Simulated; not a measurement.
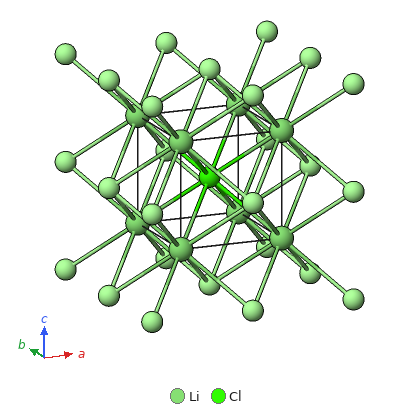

Ball-and-stick drawing of the structure, looking slightly off an axis. The lines enclose the unit cell; boundary atoms appear with their images. Neighbours across the faces are drawn wherever a bond reaches them, in fainter colours.

LiCl, a = 3.214 Å, b = 3.214 Å, c = 3.271 Å, α = 90.00°, β = 90.00°, γ = 90.00°. Strictly the space group is P4/mmm (No. 123, within 0.01 Å). It is a distorted form of a primitive cubic structure, space group Pm-3m (No. 221) within 0.25 Å: caesium chloride (CsCl, B2) type. The structure was taken from a structure type filled with these elements by a generator (whether the compound takes this form wasn't checked). The cell was then strained or its atoms displaced on purpose. It was the input of a calculation with the program.

This one geometry was computed with an electronic-structure code (DFT, plane waves, PAW) at three levels of theory: PBE, HSE06 and r2SCAN. It was relaxed with r2SCAN and then strained.

> How does the band gap change with the level of theory?

PBE: a gap of 4.51 eV, indirect; r2SCAN: a gap of 5.34 eV, indirect; HSE06: a gap of 5.77 eV, indirect.

> Collect the results in a table.

| level | cutoff (eV) | k-mesh of the run's cell | gap (eV) | pressure (GPa) |
| --- | --- | --- | --- | --- |
| PBE | 420 | 8×8×8 | 4.51 | 1.6 |
| HSE06 | 420 | 6×6×6 | 5.77 | 1.0 |
| r2SCAN | 500 | 8×8×8 | 5.34 | 1.3 |

Gaps are taken on the k-mesh, the band path or extra points of each run.

Wall time of the runs with 2 atoms in the input: PBE single point, 1.9 s; r2SCAN single point, 3.2 s; HSE06 single point, 62 s. They ran on 4 threads (processor not recorded). Launch command: `dft run input.yaml --threads 4 --pin off --max-ram 3686MiB --backend cpu --events-out ev --progress --plain --runs-dir out`. Each time covers all that its run computed. The program was a development build.
